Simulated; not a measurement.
# Ga₂O₃: one change and its effect

System: Ga₂O₃ (R3m, 5 atoms in the cell).
Method of run 1: DFT PBE, scalar-relativistic, plane waves, PAW, no spin polarisation.

The structure was made by a generator, so it may or may not be a known phase. Text and figures count atoms from 1; the logs count them from 0 in places.

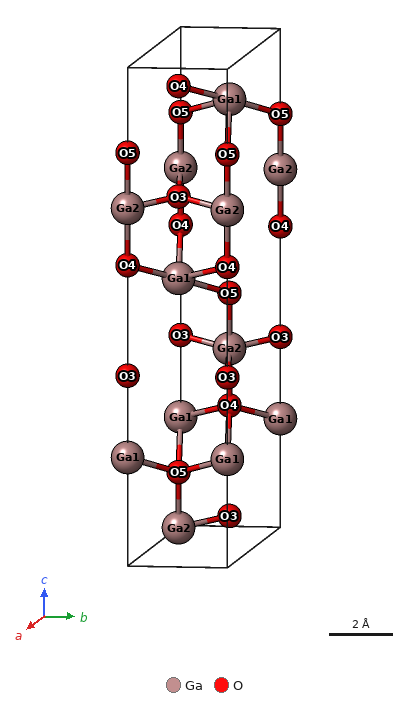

The input geometry (ball-and-stick view of the cell 3 times as large as that of the calculation, set on its symmetry axes, seen at an oblique angle; atoms are numbered from 1 in the order of the input). Near neighbours in the crystal (not all of them lie inside the picture): Ga has 6 O at 2.07 to 2.10 Å; Ga has 5 O at 1.84 to 2.07 Å; O has 3 Ga at 1.84 Å; O has 4 Ga at 2.02 to 2.10 Å.

### The input, run 1
```yaml
crystal:
  lattice:
    - [1.5932816918, 0.9198816136, 6.0456249731]
    - [-1.5932816918, 0.9198816136, 6.0456249731]
    - [0.0, -1.8397632273, 6.0456249731]
  atoms:
    - { symbol: Ga, position: [0.2178266073, 0.2178266073, 0.2178266073] }
    - { symbol: Ga, position: [0.7177774632, 0.7177774632, 0.7177774632] }
    - { symbol: O, position: [0.3818993867, 0.3818993867, 0.3818993867] }
    - { symbol: O, position: [0.6035231874, 0.6035231874, 0.6035231874] }
    - { symbol: O, position: [0.8291529936, 0.8291529936, 0.8291529936] }
basis:
  ecutwfc: 420
kpoints:
  mp_grid: { grid: [12, 12, 12] }
  band_path:
    path:
      - [[0.0, 0.0, 0.0], [-0.5, -0.5, -0.5], [-0.5, -0.18210108, -0.81789892]]
      - [[-0.18210108, 0.18210108, -0.5], [0.0, 0.0, -0.5], [0.0, 0.0, 0.0], [0.0, 0.34105054, -0.34105054]]
      - [[-0.34105054, 0.0, -0.65894946], [-0.5, 0.0, -0.5], [0.0, 0.0, 0.0]]
    npoints: 14
hamiltonian:
  xc: pbe
scf:
  occupations: { method: gaussian, width: 0.02 }
  n_extra_bands: 12
output:
  forces: true
  stress: true
  eigenvalues: true
  populations: true
  dos: { projected: true, de: 0.02, nscf_kmesh: { grid: [18, 18, 18] } }
  bader: true
  write_density: true
  write_potential: true
  elf: true
  volumetric_format: npy
```

Command:
```bash
dft run input.yaml --threads 1 --pin off --max-ram 2560MiB --backend cpu --events-out ev --progress --plain --runs-dir out
```

Hardware: 1 thread of Intel Xeon (Sapphire Rapids), 64 GiB of memory available, shared host.

### Output, shortened to warnings, some set-up lines, iterations and results (run 1)
```
Basis set: ecut = 420 eV, 1035 PW (Γ), FFT grids on a1−a2, a2, −a2+a3, exchange–correlation on 48×90×48 points (8 copies of the dense FFT grid, shifted against one another)
Symmetry: 6 space group operations
k-points: 189 of 1728 (time reversal used)
Initial density: superposition of atomic densities (neutral atoms: chi_scale 0, normalization atom), corrected by the library's trained network
[...]
SCF iter   1: F=—  HF=-9269.662872 eV  |F-HF|=—  |Δ(HF+E_count)|=         —  Δρ=1.81e-3  dr2=1.87e-3  ethr=1.77e-3  ⟨swp⟩=5.8  Hψ=27610  notcnv=0  defer=18
SCF iter   2: F=—  HF=-9269.663669 eV  |F-HF|=—  |Δ(HF+E_count)|=   7.97e-4  Δρ=1.89e-3  dr2=1.57e-3  ethr=4.25e-6  ⟨swp⟩=2.0  Hψ=13202  notcnv=0  defer=1162
SCF iter   3: F=—  HF=-9269.663404 eV  |F-HF|=—  |Δ(HF+E_count)|=   2.65e-4  Δρ=5.52e-4  dr2=7.74e-5  ethr=3.57e-6  ⟨swp⟩=2.0  Hψ=7555  notcnv=0  defer=1162
SCF iter   4: F=—  HF=-9269.663545 eV  |F-HF|=—  |Δ(HF+E_count)|=   1.41e-4  Δρ=2.50e-4  dr2=1.84e-5  ethr=1.76e-7  ⟨swp⟩=2.0  Hψ=7115  notcnv=0  defer=1162
SCF iter   5: F=—  HF=-9269.663566 eV  |F-HF|=—  |Δ(HF+E_count)|=   2.09e-5  Δρ=9.19e-5  dr2=3.21e-6  ethr=4.17e-8  ⟨swp⟩=2.0  Hψ=7170  notcnv=0  defer=1162
SCF iter   6: F=—  HF=-9269.663568 eV  |F-HF|=—  |Δ(HF+E_count)|=   1.78e-6  Δρ=2.61e-5  dr2=1.21e-7  ethr=7.29e-9  ⟨swp⟩=2.0  Hψ=6900  notcnv=0  defer=1162
SCF iter   7: F=-9269.663568 eV  HF=-9269.663568 eV  |F-HF|=9.25e-9  |Δ(HF+E_count)|=   2.15e-7  Δρ=7.70e-6  dr2=1.23e-8  ethr=2.27e-10  ⟨swp⟩=10.4  Hψ=41643  notcnv=0
SCF 1 converged in 7 iterations: F = -9269.663568 eV  dr2 = 1.23e-8
NSCF: frozen V_eff on 101 k-points
NSCF: frozen V_eff on 580 k-points
SCF converged after 7 iterations
Free energy (F): -9269.663568 eV
Harris-Foulkes:  -9269.663568 eV  (|F-HF|=9.25e-9)
Internal energy: -9269.663568 eV  (E = F + TS)
E sigma→0 (E₀):  -9269.663568 eV
Fermi energy:    8.988571 eV
--- Per-component energies (eV) ---
  E_band       = -50.747991
  E_kinetic    = 757.392993
  E_local      = -4472.728471  (includes V_loc(G=0)·N_el)
  E_nonlocal   = 1010.513713
  E_hartree    = 2005.460220
  E_xc         = -355.248338
  E_vxc        = -393.841972  (∫ρ·V_xc dr)
  E_paw        = -4471.680617  (= ΣΔE_a)
  E_vpaw       = -963.012506  (= ΣTr[D̂ρ^β])
  E_aug_tail   = 0.006911  (compensation charges beyond the density's cutoff)
  E_ewald      = -3743.379979
  E_smearing   = -0.000000  (= −TS)
  E_closure    = 0.000000  (closes the sum)
  Σ components = -9269.663568   (vs F -9269.663568, Δ=0.00e0)
--- Forces (eV/Å), atoms counted from 1 ---
  atom   1  Ga     0.00000000    -0.00000000     0.00042765
  atom   2  Ga     0.00000000    -0.00000000     0.00109513
  atom   3  O      0.00000000     0.00000000    -0.00052340
  atom   4  O      0.00000000     0.00000000    -0.00032348
  atom   5  O      0.00000000     0.00000000    -0.00065826
  max |Σ_I F_I| component: 1.77e-5 eV/Å
--- Stress (GPa, compression-positive) ---
        0.005736       0.000000       0.000000
        0.000000       0.005736       0.000000
        0.000000       0.000000      -0.003118
  P = ⅓ Tr σ = 0.0028 GPa (0.028 kbar)
--- Löwdin populations: 5 sites ---
  site symbol       q [e]
     0     Ga     12.0199
     1     Ga     11.9724
     2      O      6.6397
     3      O      6.6260
     4      O      6.6200
  spilling = 0.002772 (of n_electrons = 44.000000)
--- Bader charges: 5 sites ---
  site symbol  charge [e]  shift [e]
     0     Ga      1.8431     0.0073
     1     Ga      1.9061     0.0140
     2      O     -1.2692     0.0110
     3      O     -1.2402     0.0053
     4      O     -1.2398     0.0050
  estimated error of the sums over rays = 2.7e-4 e
```

For run 2 the input was changed thus:
```diff
-  xc: pbe
+  xc: pbesol
```

What does this change do to the results?

The total energies belong to different methods, so their difference says nothing on which is more stable or more accurate. The gap on the mesh goes from 1.73 to 1.64 eV. The pressure goes from 0.00 to −6.69 GPa. The largest force goes from 0.001 to 0.052 eV/Å. The functional changes from PBE to PBEsol. Along LDA, PBEsol, PBE and RPBE the binding weakens and the preferred volume grows, so the same cell is under more pressure with the later ones. The number of SCF iterations is the same.

### Output, shortened to warnings, some set-up lines, iterations and results (run 2)
```
Basis set: ecut = 420 eV, 1035 PW (Γ), FFT grids on a1−a2, a2, −a2+a3, exchange–correlation on 48×90×48 points (8 copies of the dense FFT grid, shifted against one another)
Symmetry: 6 space group operations
k-points: 189 of 1728 (time reversal used)
Initial density: superposition of atomic densities (neutral atoms: chi_scale 0, normalization atom), corrected by the library's trained network
[...]
SCF iter   1: F=—  HF=-9170.543735 eV  |F-HF|=—  |Δ(HF+E_count)|=         —  Δρ=1.64e-2  dr2=1.12e-1  ethr=1.77e-3  ⟨swp⟩=5.8  Hψ=27631  notcnv=0  defer=18
SCF iter   2: F=—  HF=-9170.519947 eV  |F-HF|=—  |Δ(HF+E_count)|=   2.38e-2  Δρ=8.10e-3  dr2=2.57e-2  ethr=2.54e-4  ⟨swp⟩=2.0  Hψ=12502  notcnv=0  defer=1162
SCF iter   3: F=—  HF=-9170.512510 eV  |F-HF|=—  |Δ(HF+E_count)|=   7.44e-3  Δρ=1.04e-3  dr2=4.28e-4  ethr=5.85e-5  ⟨swp⟩=2.0  Hψ=8209  notcnv=0  defer=1162
SCF iter   4: F=—  HF=-9170.512536 eV  |F-HF|=—  |Δ(HF+E_count)|=   2.56e-5  Δρ=6.14e-4  dr2=1.47e-4  ethr=9.74e-7  ⟨swp⟩=2.1  Hψ=8221  notcnv=0  defer=1162
SCF iter   5: F=—  HF=-9170.512547 eV  |F-HF|=—  |Δ(HF+E_count)|=   1.11e-5  Δρ=2.79e-4  dr2=3.10e-5  ethr=3.34e-7  ⟨swp⟩=2.0  Hψ=6536  notcnv=0  defer=1162
SCF iter   6: F=—  HF=-9170.512546 eV  |F-HF|=—  |Δ(HF+E_count)|=   7.70e-7  Δρ=6.07e-5  dr2=1.73e-6  ethr=7.05e-8  ⟨swp⟩=2.3  Hψ=7455  notcnv=0  defer=1162
SCF iter   7: F=-9170.512546 eV  HF=-9170.512546 eV  |F-HF|=6.27e-8  |Δ(HF+E_count)|=   4.46e-8  Δρ=2.17e-5  dr2=8.83e-8  ethr=2.27e-10  ⟨swp⟩=9.8  Hψ=43892  notcnv=0
SCF 1 converged in 7 iterations: F = -9170.512546 eV  dr2 = 8.83e-8
NSCF: frozen V_eff on 101 k-points
NSCF: frozen V_eff on 580 k-points
SCF converged after 7 iterations
Free energy (F): -9170.512546 eV
Harris-Foulkes:  -9170.512546 eV  (|F-HF|=6.27e-8)
Internal energy: -9170.512546 eV  (E = F + TS)
E sigma→0 (E₀):  -9170.512546 eV
Fermi energy:    8.802241 eV
--- Per-component energies (eV) ---
  E_band       = -56.727783
  E_kinetic    = 754.797971
  E_local      = -4470.451179  (includes V_loc(G=0)·N_el)
  E_nonlocal   = 1013.058938
  E_hartree    = 1999.652802
  E_xc         = -351.145027
  E_vxc        = -391.778337  (∫ρ·V_xc dr)
  E_paw        = -4374.884765  (= ΣΔE_a)
  E_vpaw       = -961.664020  (= ΣTr[D̂ρ^β])
  E_aug_tail   = 0.006874  (compensation charges beyond the density's cutoff)
  E_ewald      = -3743.379979
  E_core_change = 1.831819  (= ΣΔE_core)
  E_smearing   = -0.000000  (= −TS)
  E_closure    = 0.000000  (closes the sum)
  Σ components = -9170.512546   (vs F -9170.512546, Δ=0.00e0)
--- Forces (eV/Å), atoms counted from 1 ---
  atom   1  Ga     0.00000000    -0.00000000     0.00658294
  atom   2  Ga     0.00000000    -0.00000000     0.00363517
  atom   3  O      0.00000000    -0.00000000     0.00381284
  atom   4  O      0.00000000     0.00000000    -0.05156554
  atom   5  O      0.00000000    -0.00000000     0.03750143
  max |Σ_I F_I| component: 3.31e-5 eV/Å
--- Stress (GPa, compression-positive) ---
       -6.885491       0.000000       0.000000
        0.000000      -6.885491      -0.000000
        0.000000      -0.000000      -6.311781
  P = ⅓ Tr σ = -6.6943 GPa (-66.943 kbar)
--- Löwdin populations: 5 sites ---
  site symbol       q [e]
     0     Ga     12.0506
     1     Ga     12.0029
     2      O      6.6187
     3      O      6.6042
     4      O      6.5983
  spilling = 0.002848 (of n_electrons = 44.000000)
--- Bader charges: 5 sites ---
  site symbol  charge [e]  shift [e]
     0     Ga      1.8224     0.0073
     1     Ga      1.8854     0.0141
     2      O     -1.2560     0.0111
     3      O     -1.2260     0.0053
     4      O     -1.2258     0.0050
  estimated error of the sums over rays = 2.6e-4 e
```

### The two runs side by side

| quantity | run 1 | run 2 |
| --- | --- | --- |
| outcome | converged | converged |
| free energy per atom (eV) | −1853.9327 | −1834.1025 |
| gap on the mesh (eV) | 1.73 | 1.64 |
| pressure (GPa) | 0.00 | −6.69 |
| largest force (eV/Å) | 0.001 | 0.052 |
| SCF iterations | 7 | 7 |
| irreducible k-points | 189 | 189 |
| plane waves at Γ | 1035 | 1035 |
| wall time (shared host) | 1.8 min | 1.8 min |

For run 2: The cell is under a tension of 6.7 GPa at this level, so it is not at its volume of zero pressure.
